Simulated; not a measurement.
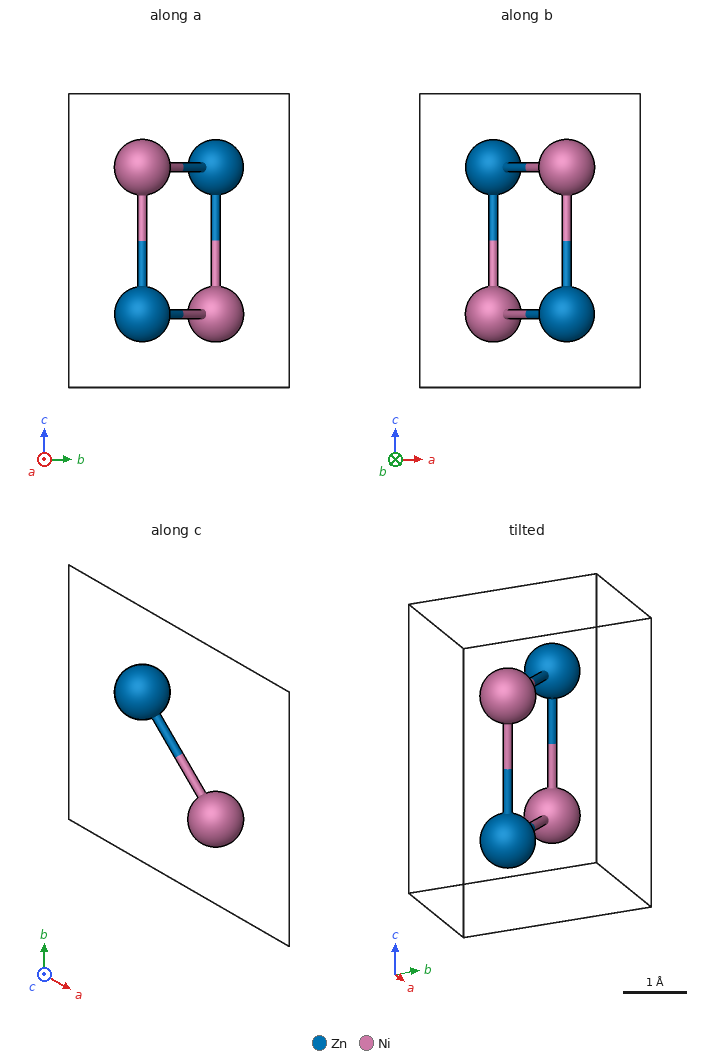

Structure drawing (ball-and-stick), viewed along the a axis, along the b axis, along the c axis and slightly off an axis. The conventional unit cell is outlined; an atom on or near a face, edge or corner is repeated at each equivalent position.

Lattice parameters: a = 4.097 Å, b = 4.097 Å, c = 4.731 Å, α = 90.00°, β = 90.00°, γ = 120.00°.

> Set out the cell and atoms as a table of Wyckoff sites.

Space group P6_3/mmc (No. 194).
| atom | site | x | y | z |
| --- | --- | --- | --- | --- |
| Zn | 2d | 0.3333 | 0.6667 | 0.7500 |
| Ni | 2c | 0.3333 | 0.6667 | 0.2500 |

Starting structure: a structure type filled with these elements by a generator (whether the compound takes this form wasn't checked). Earlier steps of the study may have refined or changed the cell and positions. A calculation with the program used it as input.

Run time: the PBE single point behind this (4 atoms in its input) took 13 s (wall time) on 2 threads of AMD EPYC 9R45 (Zen 5), with a peak memory of 1.1 GiB. The host was shared, and the program was a development build.
